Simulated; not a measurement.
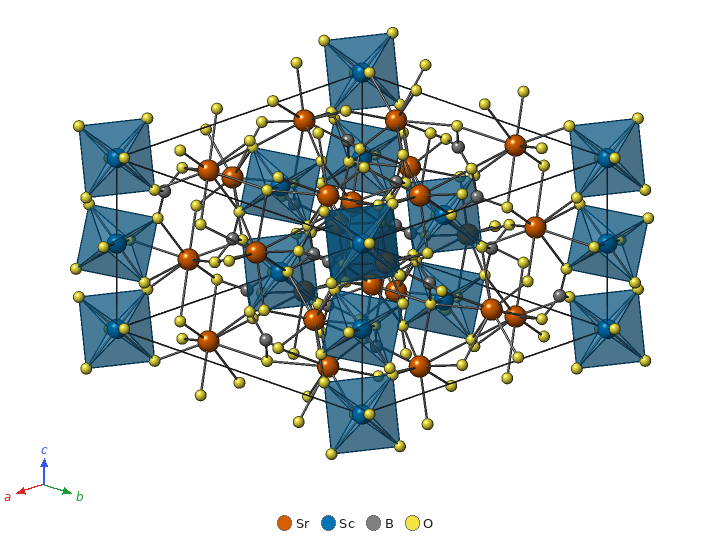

The crystal in a polyhedral representation, seen along [111]. Lines trace the edges of the conventional unit cell. A few atoms beyond the faces are included.

Size of the cell: a = 12.012 Å, b = 12.012 Å, c = 9.091 Å, α = 90.00°, β = 90.00°, γ = 120.00°.

The composition is Sr3ScB3O9.

**Give the crystal system and centring.**

Rhombohedral (trigonal R) lattice; the crystal system is trigonal.

**How many neighbours does Sr have, and of what kind?**

Each Sr has nine O at about 2.5 to 2.8 Å.

**What lies around B?**

Three O in a trigonal planar arrangement at about 1.4 Å.

**What kind of network do the bonds form?**

With all bonds counted the structure is a three-dimensional framework. Leaving out the bonds to Sr, what remains is ScB3O9 chains along [001].

**How do the coordination polyhedra connect to each other, and what are they?**

The polyhedra are ScO6 octahedra; they share no atoms with one another.

The cell started as a structure as deposited in the Crystallography Open Database. The cell was then strained or its atoms displaced on purpose. The atoms were relaxed in a fixed cell with DFT, PBE, plane-wave PAW, scalar-relativistic.

At this level of theory the cell isn't at rest (compressed, at 5 GPa), so its distances can differ from those at equilibrium, the more so the softer the solid.

Timing: the run behind this (32 atoms in its input) needed 41 s of wall time on 4 threads of Arm Neoverse V1. Launch command: `dft run input.yaml --threads 4 --pin off --max-ram 8192MiB --backend cpu --events-out ev --progress --plain --runs-dir out`. The host was shared with other jobs. The program was a development build.
